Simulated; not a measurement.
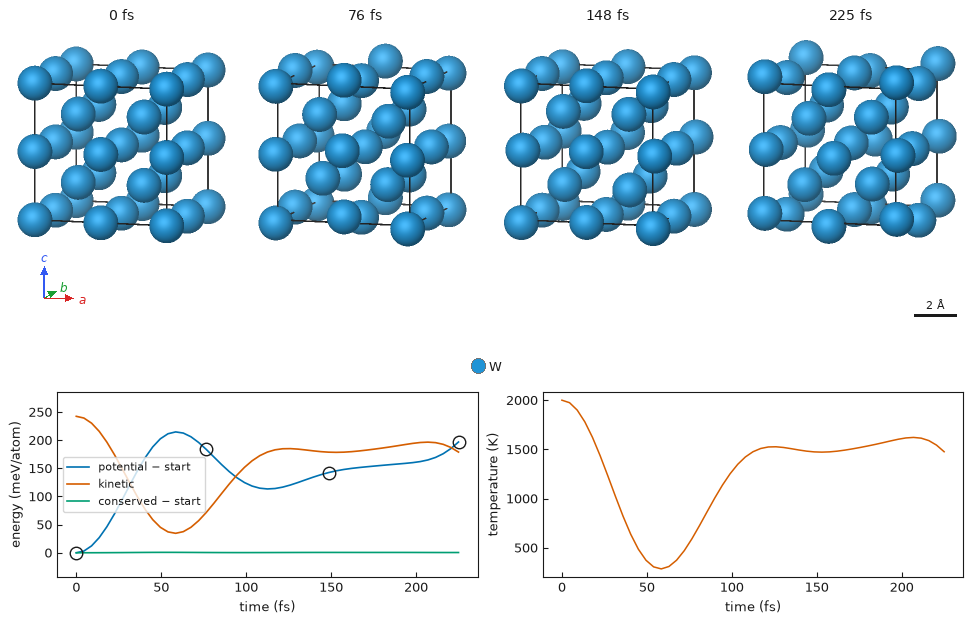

A Born-Oppenheimer molecular dynamics run of a 16-atom cell of W, 225 fs long. The cell was cut from the bcc crystal. Frames and the history of the run. Style: spheres-only. Shown: the simulation cell, slightly off an axis.

Theory: DFT PBE, scalar-relativistic, plane waves, PAW. Run with plane-wave cutoff 420 eV; k-point mesh 3 × 3 × 3; Fermi-Dirac smearing 0.17 eV; volume 1.15 times that of the reference cell; Nosé-Hoover thermostat (NVT); set temperature 2000 K; time step 4.5 fs; thermostat time 100.0 fs.

The input:
```yaml
crystal:
  lattice:
    - [6.621398, 0.0, 0.0]
    - [0.0, 6.621398, 0.0]
    - [0.0, 0.0, 6.621398]
  atoms:
    - { symbol: W, position: [0.0, 0.0, 0.0] }
    - { symbol: W, position: [0.5, 0.0, 0.0] }
    - { symbol: W, position: [0.0, 0.5, 0.0] }
    - { symbol: W, position: [0.0, 0.0, 0.5] }
    - { symbol: W, position: [0.25, 0.25, 0.25] }
    - { symbol: W, position: [0.5, 0.5, 0.0] }
    - { symbol: W, position: [0.5, 0.0, 0.5] }
    - { symbol: W, position: [0.75, 0.25, 0.25] }
    - { symbol: W, position: [0.0, 0.5, 0.5] }
    - { symbol: W, position: [0.25, 0.75, 0.25] }
    - { symbol: W, position: [0.25, 0.25, 0.75] }
    - { symbol: W, position: [0.5, 0.5, 0.5] }
    - { symbol: W, position: [0.75, 0.75, 0.25] }
    - { symbol: W, position: [0.75, 0.25, 0.75] }
    - { symbol: W, position: [0.25, 0.75, 0.75] }
    - { symbol: W, position: [0.75, 0.75, 0.75] }
basis:
  ecutwfc: 420.0
kpoints:
  mp_grid: { grid: [3, 3, 3] }
hamiltonian:
  xc: pbe
scf:
  occupations: { method: fermi_dirac, width: 0.17 }
  lower_state_search: "off"
md:
  timestep: 4.5
  n_steps: 50
  ensemble: nvt_nose_hoover
  temperature: 2000.0
  initial_velocities: maxwell_boltzmann
  seed: 940074
  nose_hoover: { tau: 100.0, chain_length: 5 }
```

Command:
```bash
dft run input.yaml --threads 4 --pin off --max-ram 10240MiB --backend cpu --events-out ev --progress --plain --runs-dir out
```

What do the frames and curves show?

The mean temperature in the second half is 1529 K (standard deviation 49 K). The potential energy still changes at the end, so equilibrium isn't shown. The potential energy in the second half lies on average 149 meV per atom above the first frame. Root-mean-square distances from the starting positions over the second half, with the common drift of all atoms taken out: W 0.17 Å. That is small against the typical shortest distance between atoms in the first frame, about 2.9 Å: the atoms vibrate about their sites and the arrangement holds.

The run took 10 min on 4 threads of Arm Neoverse V2, on a shared host, peak memory 1.6 GiB.
